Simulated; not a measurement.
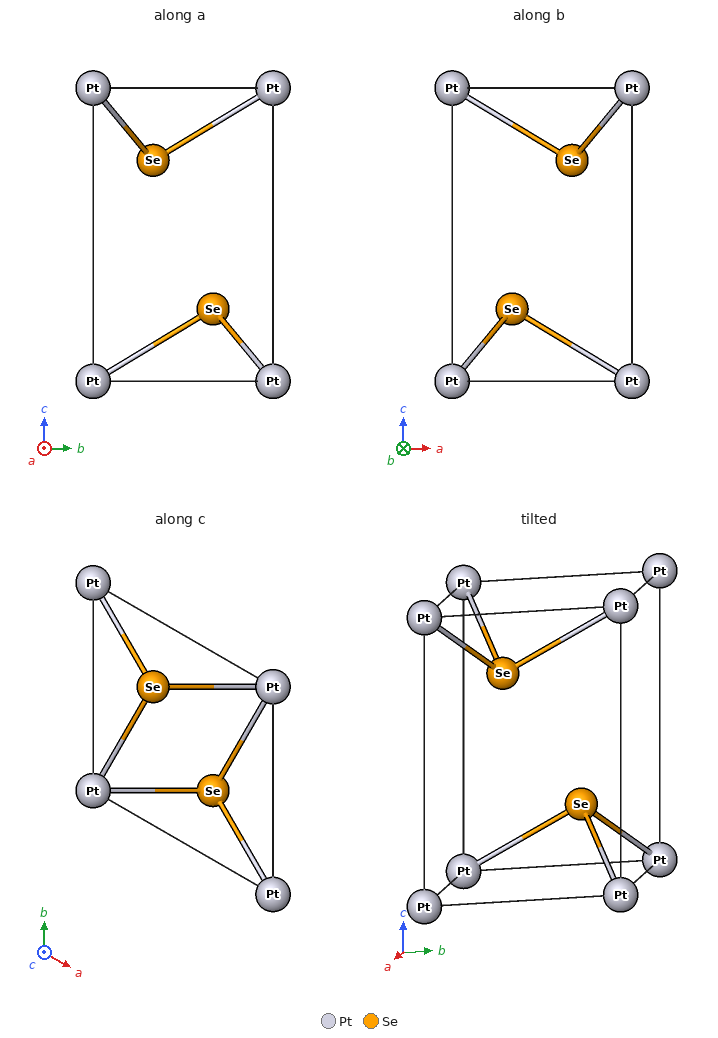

A ball-and-stick rendering, viewed along the a axis, along the b axis, along the c axis and slightly off an axis. Lines trace the edges of the conventional unit cell.

Lattice parameters: a = 3.730 Å, b = 3.730 Å, c = 5.266 Å, α = 90.00°, β = 90.00°, γ = 120.00°. Put a along x and b in the xy plane.

Q: Record the structure as a POSCAR file, with free fractional coordinates to two decimals.

A:
```
Pt Se
1.0
     3.730    0.000    0.000
    -1.865    3.230    0.000
     0.000    0.000    5.266
Pt Se
1 2
Direct
  0.00 0.00 0.00
  0.3333 0.6667 0.25
  0.6667 0.3333 0.75
```

The structure was taken from a structure type filled with these elements by a generator (whether the compound takes this form wasn't checked). Earlier steps of the study may have refined or changed the cell and positions. A calculation with the program used it as input.

Run time: the r2SCAN+rVV10 single point behind this (3 atoms in its input) took 5.3 s on 2 threads of AMD EPYC 9R45 (Zen 5), with a peak memory of 0.71 GiB. The host was shared with other jobs. The program was a development build.
